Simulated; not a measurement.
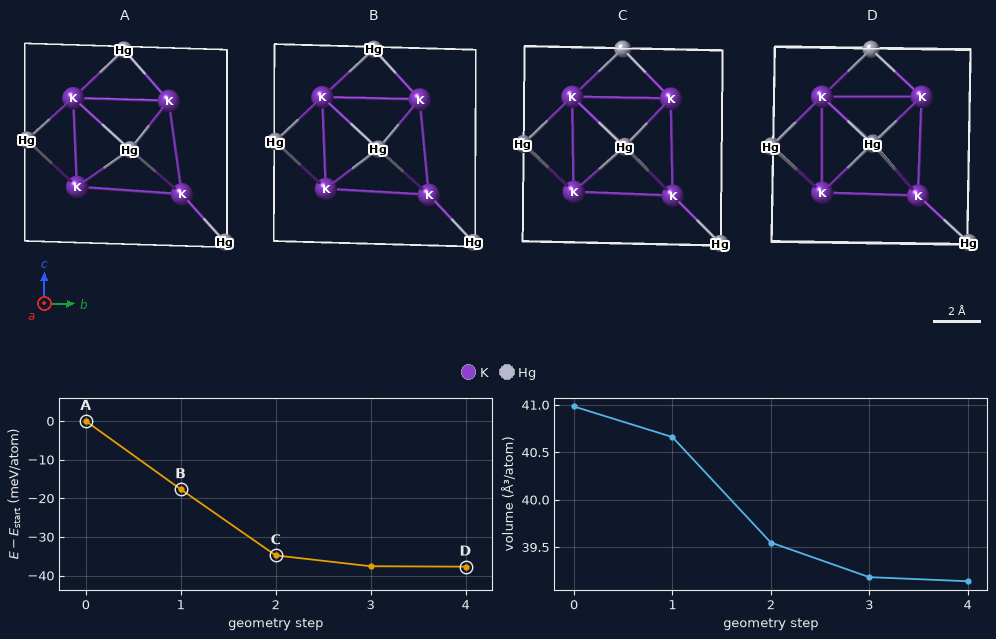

Frames of a relaxation of solid KHg (built on the CuAu (L1_0)_123 type) (coarse preliminary run), marked on the history of the run. The picture is a ball-and-stick view of the cell of the calculation, seen along the a axis.

Theory: DFT PBE, scalar-relativistic, plane waves, PAW.

Input
```yaml
crystal:
  lattice:
    - [0.0247752086, 0.0479680666, 4.493070626]
    - [8.6442880682, -0.1333312502, 0.047391702]
    - [-0.1333312502, 8.4448621936, 0.0917565763]
  atoms:
    - { symbol: K, position: [0.4724973183, 0.2586086183, 0.2813425767] }
    - { symbol: K, position: [0.4450057012, 0.2401603367, 0.7301089817] }
    - { symbol: K, position: [0.4926734845, 0.7772107528, 0.2606299249] }
    - { symbol: K, position: [0.5518130388, 0.712435851, 0.7312378573] }
    - { symbol: Hg, position: [0.0609940996, 0.4907511099, -0.0176098542] }
    - { symbol: Hg, position: [-0.0086552089, 0.5208378864, 0.4778104664] }
    - { symbol: Hg, position: [-0.0222850706, 0.989932571, 0.025436287] }
    - { symbol: Hg, position: [0.007956637, 1.0100628739, 0.5110437602] }
basis:
  ecutwfc: 420
kpoints:
  mp_grid: { grid: [6, 4, 4] }
hamiltonian:
  xc: pbe
scf:
  occupations: { method: gaussian, width: 0.1 }
output:
  forces: true
  stress: true
  eigenvalues: true
relax:
  adjacent_minimum: "off"
  f_tol: 0.015
  max_steps: 120
  cell: { stress_tol: 0.15 }
```

Launched with:
```bash
dft run input.yaml --threads 1 --pin off --max-ram 2560MiB --backend cpu --events-out ev --progress --plain --runs-dir out
```

What happens along the run?

Answer. The run was cut off at its time limit before it had confirmed the relaxation, so the last structure need not be the relaxed one. K4 moves most relative to the cell: 0.47 Å along [−2 2 1]. By element the largest moves are K 0.47 Å, Hg 0.29 Å. The drawn cell changes as follows: a 4.493 → 4.496 Å (+0.1 %), b 8.645 → 8.365 Å (−3.2 %), c 8.446 → 8.326 Å (−1.4 %), α 91.8° → 89.9°, β 88.8° → 90.0°, γ 89.4° → 90.0°; the volume changes by −4.5 %. Near-neighbour distances that change, for instance: K1–Hg5 4.188 → 3.702 Å, K2–K4 4.583 → 4.105 Å, K2–Hg5 4.122 → 3.659 Å, K4–Hg7 4.220 → 3.765 Å. Bond angles that change, for instance: K2–Hg5–K3 120.0° → 105.2°, K2–Hg5–K3 167.5° → 179.1°, K1–Hg5–K2 80.5° → 69.9°. The space group stays P1 (No. 1). The energy falls by 37.7 meV per atom in 4 geometry steps. Largest force component: 0.31 eV/Å at the start, 0.0094 eV/Å at the end. The pressure goes from 0.03 to 0.01 GPa. From step 0 to 1: K4 moves most (0.12 Å), volume −0.8 %, energy −17.7 meV per atom. From step 1 to 2: K4 moves most (0.20 Å), volume −2.7 %, energy −17.1 meV per atom. From step 2 to 4: K4 moves most (0.15 Å), volume −1.0 %, energy −2.9 meV per atom.

| step | E − E(0), meV/atom | largest force component, eV/Å | pressure, GPa | volume, Å³/atom |
| --- | --- | --- | --- | --- |
| 0 | 0.00 | 0.3057 | 0.03 | 40.983 |
| 1 | -17.66 | 0.2068 | -0.10 | 40.661 |
| 2 | -34.76 | 0.0755 | -0.06 | 39.550 |
| 3 | -37.57 | 0.0092 | 0.00 | 39.185 |
| 4 | -37.68 | 0.0094 | 0.01 | 39.142 |

Time and hardware: the PBE cell relaxation behind this (8 atoms in its input) was stopped at its time limit after 13 min of wall time on one thread of Intel Xeon Platinum 8259CL (Skylake/Cascade Lake), with a peak memory of 1.1 GiB. The host was shared, so the time is rough. The program was a development build.
